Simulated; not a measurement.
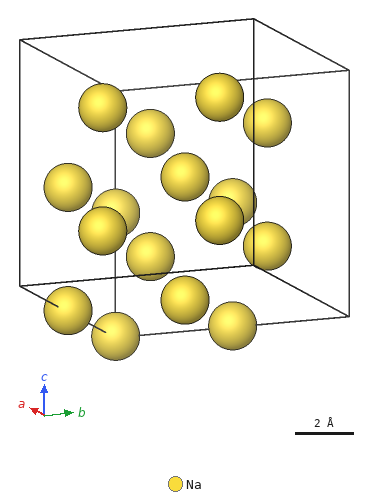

Starting frame of a dynamics run of a 16-atom cell of Na. The cell was cut from the bcc crystal. Style: spheres-only. Shown: the simulation cell, from a free direction.

Method: DFT PBEsol, scalar-relativistic, plane waves, PAW.

Input file:
```yaml
crystal:
  lattice:
    - [8.73309, 0.0, 0.0]
    - [0.0, 8.73309, 0.0]
    - [0.0, 0.0, 8.73309]
  atoms:
    - { symbol: Na, position: [0.0, 0.0, 0.0] }
    - { symbol: Na, position: [0.5, 0.0, 0.0] }
    - { symbol: Na, position: [0.0, 0.5, 0.0] }
    - { symbol: Na, position: [0.0, 0.0, 0.5] }
    - { symbol: Na, position: [0.25, 0.25, 0.25] }
    - { symbol: Na, position: [0.5, 0.5, 0.0] }
    - { symbol: Na, position: [0.5, 0.0, 0.5] }
    - { symbol: Na, position: [0.75, 0.25, 0.25] }
    - { symbol: Na, position: [0.0, 0.5, 0.5] }
    - { symbol: Na, position: [0.25, 0.75, 0.25] }
    - { symbol: Na, position: [0.25, 0.25, 0.75] }
    - { symbol: Na, position: [0.5, 0.5, 0.5] }
    - { symbol: Na, position: [0.75, 0.75, 0.25] }
    - { symbol: Na, position: [0.75, 0.25, 0.75] }
    - { symbol: Na, position: [0.25, 0.75, 0.75] }
    - { symbol: Na, position: [0.75, 0.75, 0.75] }
basis:
  ecutwfc: 420.0
kpoints:
  mp_grid: { grid: [1, 1, 1] }
hamiltonian:
  xc: pbesol
scf:
  occupations: { method: fermi_dirac, width: 0.1 }
  lower_state_search: "off"
md:
  timestep: 2
  n_steps: 600
  ensemble: nvt_langevin
  temperature: 300.0
  initial_velocities: maxwell_boltzmann
  seed: 523254
  friction: 0.02
  temperature_schedule: [{ n_steps: 600, end_temperature: 900.0 }]
```

Command:
```bash
dft run input.yaml --threads 1 --pin off --max-ram 3072MiB --backend cpu --events-out ev --progress --plain --runs-dir out
```

Predict how the run goes.

Answer. Under the programmed temperature the kinetic temperature goes from 273 K (first eighth) to 784 K (last eighth), with a peak of 1121 K. The potential energy in the second half lies on average 97.8 meV per atom above the first frame. Root-mean-square distances from the starting positions over the second half, with the common drift of all atoms taken out: Na 0.74 Å. Against the typical shortest distance between atoms in the first frame, about 3.8 Å these are large excursions, but over 1.20 ps one can't yet tell strong vibration from the start of diffusion.

Along the run (each row but the first and the last is the mean over the interval that it begins):

```json
{"time (fs)": "0.0", "potential energy (meV/atom)": "0.0", "T (K)": "281"}
{"time (fs)": "150.0", "potential energy (meV/atom)": "32.5", "T (K)": "369"}
{"time (fs)": "300.0", "potential energy (meV/atom)": "63.9", "T (K)": "470"}
{"time (fs)": "450.0", "potential energy (meV/atom)": "68.4", "T (K)": "748"}
{"time (fs)": "600.0", "potential energy (meV/atom)": "94.8", "T (K)": "734"}
{"time (fs)": "750.0", "potential energy (meV/atom)": "105.2", "T (K)": "783"}
{"time (fs)": "900.0", "potential energy (meV/atom)": "111.7", "T (K)": "896"}
{"time (fs)": "1050.0", "potential energy (meV/atom)": "79.9", "T (K)": "785"}
{"time (fs)": "1200.0", "potential energy (meV/atom)": "88.5", "T (K)": "688"}
```

The paths of the atoms:

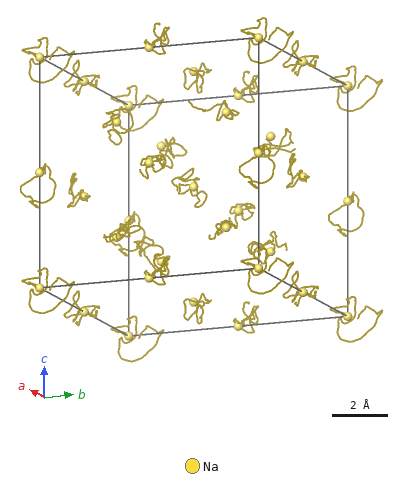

Limits of the set-up: the k-point mesh may be coarse for a cell with partly filled bands.

Cost: the PBEsol dynamics run behind this (16 atoms in its input) took 14 min on one thread of Intel Xeon 6975P-C (Granite Rapids). The host was shared, and the program was a development build.
